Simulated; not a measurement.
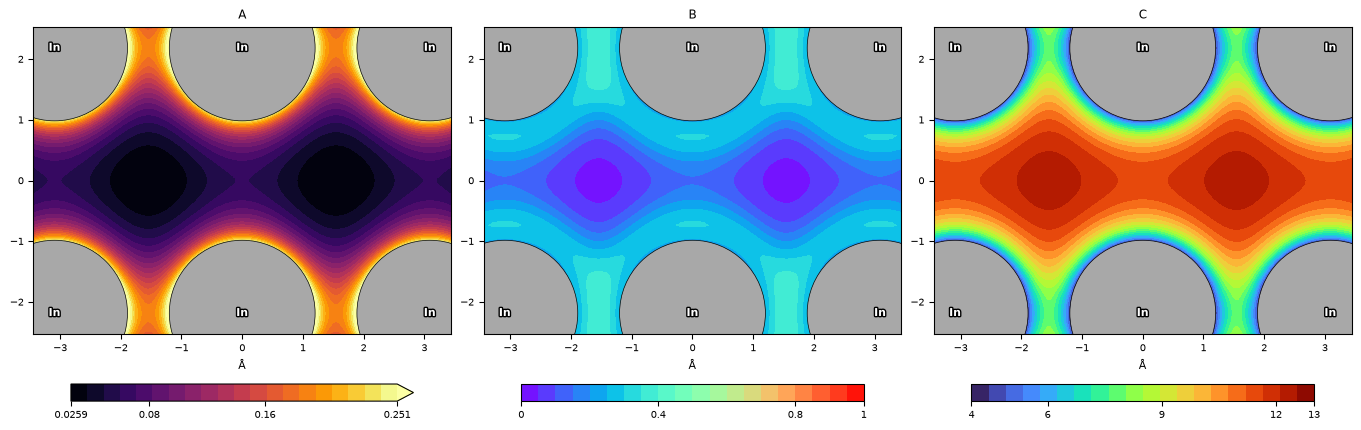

In: 3 fields on the (101) plane of the conventional cell, with unlabelled colour scales. Grey discs cover the atomic cores.

Space group Pm-3m (the run itself found P4/mmm); a structure generated by program, which may or may not match a known phase; computed without spin polarisation.

The calculation used DFT r2SCAN, scalar-relativistic, plane waves, PAW.

**The panels show electron localisation function, electrostatic potential energy of an electron and valence pseudo-density in some order. Assign them.**

Panel A: valence pseudo-density. Panel B: electron localisation function. Panel C: electrostatic potential energy of an electron (low next to the atoms, rising into the space between them). From the grid: In–In (3.09 Å): ρ at the midpoint is about 0.19 e/Å³; the ELF is about 0.40 at the midpoint.

The r2SCAN single point behind this took 1.9 min of wall time on one thread of Intel Xeon at 2.5 GHz (Skylake/Cascade Lake), with a peak memory of 0.64 GiB. The host was shared with other jobs. The program was a development build.
